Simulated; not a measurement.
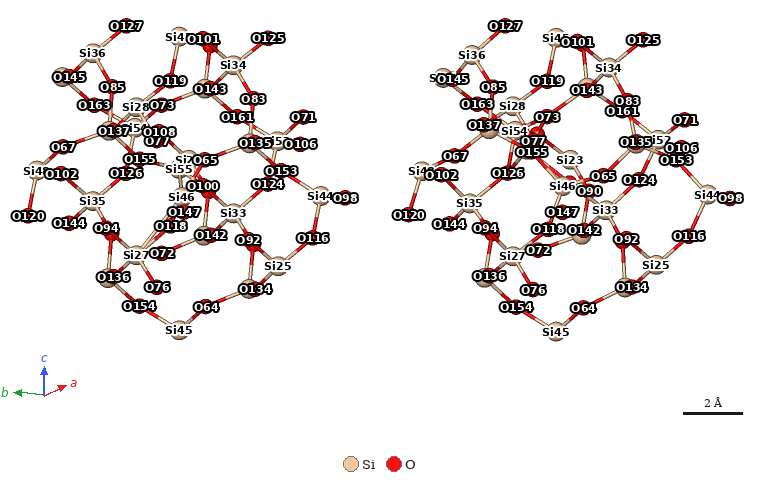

Two geometries of a defect cell of composition Si₅₅O₁₀₈ (cell charge +2), drawn at one scale. One is the start of a relaxation, the other its converged end. The picture is a ball-and-stick view of the atoms within 5.8 Å of the atom that moves most (axes of the cell of the calculation (origin shifted)), seen from a free direction.

These are results of DFT, PBEsol, PAW, plane waves, not measurements. Set-up: plane-wave cutoff 420 eV; k-point mesh 1 × 1 × 1; mesh shifted by (0.25, 0.25, 0.25); no spin polarisation; atoms relaxed in a fixed cell; force threshold 0.03 eV/Å; at most 80 steps.

> Which of the two is the end point?

The right one is the relaxed one. After 26 accepted moves (28 points after the start) the energy has fallen by 36.736 eV per cell of the calculation. The largest force component goes from 76 to 0.023 eV/Å. The line search rejected the trial steps at points 10, 23 of the run, counted from 0. The largest move is that of a Si atom, 1.52 Å roughly along [1 2 0]. Largest moves by element: Si 1.52 Å, O 0.92 Å. The cell stays as it was. Near-neighbour distances that change, for instance: O–Si 2.385 → 4.013 Å, O–Si 3.118 → 1.894 Å, O–Si 3.230 → 2.038 Å, Si–Si 3.819 → 2.707 Å. New near contacts form, among them: O–Si (2.36 → 1.61 Å), O–Si (2.66 → 1.76 Å), O–Si (3.12 → 1.89 Å), O–Si (3.23 → 2.04 Å). Near contacts open, among them: O–Si (1.65 → 2.51 Å). Bond angles that change, for instance: O–Si–O 150.1° → 114.3°, Si–O–Si 165.3° → 136.9°, O–Si–O 109.6° → 88.7°. The run took 37 s on 1 × NVIDIA GB200 with 8 threads of Arm Neoverse-V2, peak memory 2.2 GiB.

Limits of the set-up: the cell is charged, on a uniform background, and energies carry no finite-size correction.
